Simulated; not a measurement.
# Ta: 5 runs along one coordinate

System: Ta (4 atoms in the cell).
Method: DFT, RPBE, plane waves (420 eV) with PAW, scalar-relativistic, no spin polarisation.

The 5 runs differ only in the geometry, by an even scaling of the cell at fixed fractional positions.

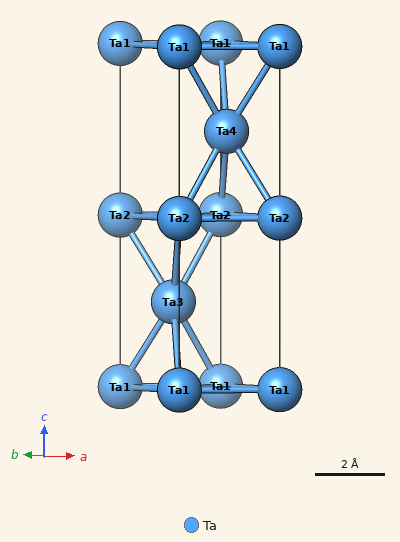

Figure 1. The structure of run 3 (ball-and-stick view of the cell of the calculation, seen at an oblique angle; atoms are numbered from 1 in the order of the input).

### Input of run 3
```yaml
crystal:
  lattice:
    - [2.9601266572, 0.0, 0.0]
    - [-1.4800633286, 2.5635448835, 0.0]
    - [0.0, 0.0, 10.0824128168]
  atoms:
    - { symbol: Ta, position: [1.0, 1.0, 1.0] }
    - { symbol: Ta, position: [1.0, 1.0, 0.5] }
    - { symbol: Ta, position: [0.3333333333, 0.6666666667, 0.25] }
    - { symbol: Ta, position: [0.6666666667, 0.3333333333, 0.75] }
hamiltonian:
  xc: rpbe
  pseudopotentials:
    kind: paw
    paw:
      Ta: "pseudopotentials/Ta.paw"
basis:
  ecutwfc: 420
  fft_grid_basis: typed
kpoints:
  mp_grid: { grid: [14, 14, 4], shift: [0, 0, 0] }
magnetization:
  spin_polarized: false
scf:
  occupations: { method: fermi_dirac, width: 0.1 }
  lower_state_search: "off"
output:
  stress: true
```

Run 4 differs from it as follows:
```diff
-    - [2.9601266572, 0.0, 0.0]
-    - [-1.4800633286, 2.5635448835, 0.0]
-    - [0.0, 0.0, 10.0824128168]
+    - [3.0370472297, 0.0, 0.0]
+    - [-1.5185236149, 2.6301600534, 0.0]
+    - [0.0, 0.0, 10.3444100407]
```

### Results, with one run withheld

```tsv
run	volume per atom (Å³)	free energy per atom, from the lowest run given (meV)	pressure (GPa)
1	16.832	192.50	29.63
2	18.362	18.80	8.10
3	19.127	0.00	0.03
4	20.658	?	?
5	21.423	130.98	−16.71
```

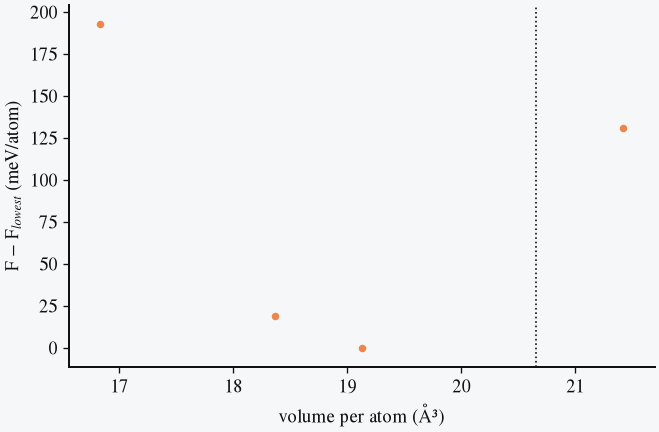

Figure 2. Free energy per atom of the runs given; the dotted line marks run 4.

What should run 4 give?

A quadratic polynomial in V^(−2/3) (the Birch–Murnaghan form), fitted to the 4 runs given, misses them by at most 0.30 meV per atom. With x = V^(−2/3) − 0.14135 Å⁻², it reads F = 3.0559 + 3727.3 x + 1.2513e+06 x² (meV per atom). At run 4 it gives 62.25 meV per atom, and the run itself gives 61.68. The slope of the fit gives a pressure −dF/dV of −12.09 GPa there, and the run prints −12.17 GPa. The two needn't agree exactly: the fit is approximate, and the printed stress is taken on a finite basis. The fit has its minimum at 19.119 Å³ per atom, where V d²F/dV² gives 182 GPa. Cell shape and fractional positions are held, so this is the stiffness under even scaling; the relaxed bulk modulus wasn't computed. So low a polynomial doesn't follow these energies more closely.

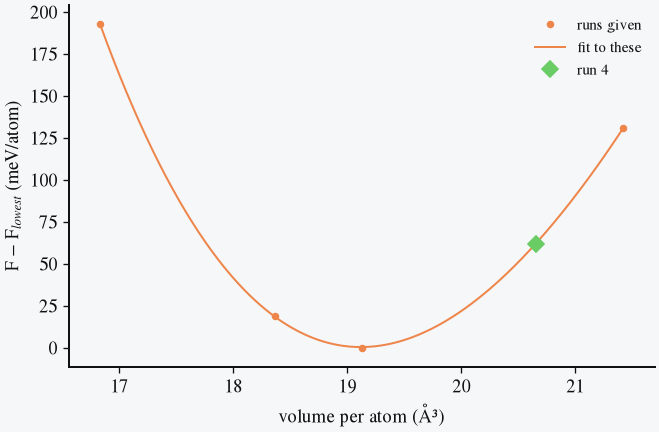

Figure 3. The fit and the withheld run.

### Output, shortened to warnings, some set-up lines, iterations and results (run 4)
```
Basis set: ecut = 420 eV, 1583 PW (Γ)
Symmetry: 24 space group operations
k-points: 72 of 784
Initial density: superposition of atomic densities (neutral atoms: chi_scale 0, normalization atom), corrected by the library's trained network
[...]
SCF iter   1: F=—  HF=-39778.087042 eV  |F-HF|=—  |Δ(HF+E_count)|=         —  Δρ=5.79e-3  dr2=7.86e-2  ethr=1.77e-3  ⟨swp⟩=4.1  Hψ=8999  notcnv=0
SCF iter   2: F=—  HF=-39778.082887 eV  |F-HF|=—  |Δ(HF+E_count)|=   4.15e-3  Δρ=3.09e-3  dr2=1.63e-2  ethr=1.51e-4  ⟨swp⟩=1.0  Hψ=2880  notcnv=0
SCF iter   3: F=—  HF=-39778.082469 eV  |F-HF|=—  |Δ(HF+E_count)|=   4.19e-4  Δρ=5.44e-4  dr2=1.56e-4  ethr=3.13e-5  ⟨swp⟩=1.3  Hψ=2343  notcnv=0
SCF iter   4: F=—  HF=-39778.082475 eV  |F-HF|=—  |Δ(HF+E_count)|=   6.00e-6  Δρ=6.33e-5  dr2=3.93e-6  ethr=3.00e-7  ⟨swp⟩=2.0  Hψ=3006  notcnv=0
SCF iter   5: F=—  HF=-39778.082475 eV  |F-HF|=—  |Δ(HF+E_count)|=   2.02e-7  Δρ=1.32e-5  dr2=1.31e-7  ethr=7.55e-9  ⟨swp⟩=2.0  Hψ=2977  notcnv=0
SCF iter   6: F=-39778.082475 eV  HF=-39778.082475 eV  |F-HF|=2.37e-9  |Δ(HF+E_count)|=   1.54e-8  Δρ=2.62e-6  dr2=6.66e-9  ethr=1.92e-10  ⟨swp⟩=4.0  Hψ=7173  notcnv=0
SCF 1 converged in 6 iterations: F = -39778.082475 eV  dr2 = 6.66e-9
SCF converged after 6 iterations
Free energy (F): -39778.082475 eV
Harris-Foulkes:  -39778.082475 eV  (|F-HF|=2.37e-9)
Internal energy: -39777.915932 eV  (E = F + TS)
E sigma→0 (E₀):  -39777.999204 eV
Entropy (-TS):   -0.166542 eV (-41.636 meV/atom)
Fermi energy:    16.391193 eV
--- Per-component energies (eV) ---
  E_band       = -557.268602
  E_kinetic    = 1447.316278
  E_local      = -2500.799216  (includes V_loc(G=0)·N_el)
  E_nonlocal   = 50.023702
  E_hartree    = 848.929704
  E_xc         = -869.033252
  E_vxc        = -807.363944  (∫ρ·V_xc dr)
  E_paw        = -33632.334689  (= ΣΔE_a)
  E_vpaw       = -444.302996  (= ΣTr[D̂ρ^β])
  E_aug_tail   = 0.000594  (compensation charges beyond the density's cutoff)
  E_ewald      = -5121.907746
  E_core_change = -0.111306  (= ΣΔE_core)
  E_smearing   = -0.166542  (= −TS)
  E_closure    = 0.000000  (closes the sum)
  Σ components = -39778.082475   (vs F -39778.082475, Δ=0.00e0)
--- Stress (GPa, compression-positive) ---
      -12.157510       0.000000       0.000000
        0.000000     -12.157510       0.000000
        0.000000       0.000000     -12.190232
  P = ⅓ Tr σ = -12.1684 GPa (-121.684 kbar)
```

Notes: Spin–orbit coupling is left out, which matters for Ta.

Cost: 5 timed runs behind this (RPBE equation of state; inputs of 4 atoms) took 2.8 to 3.8 s of wall time each (median 3.1 s), on 2 threads (processor not recorded). The program was a development build.
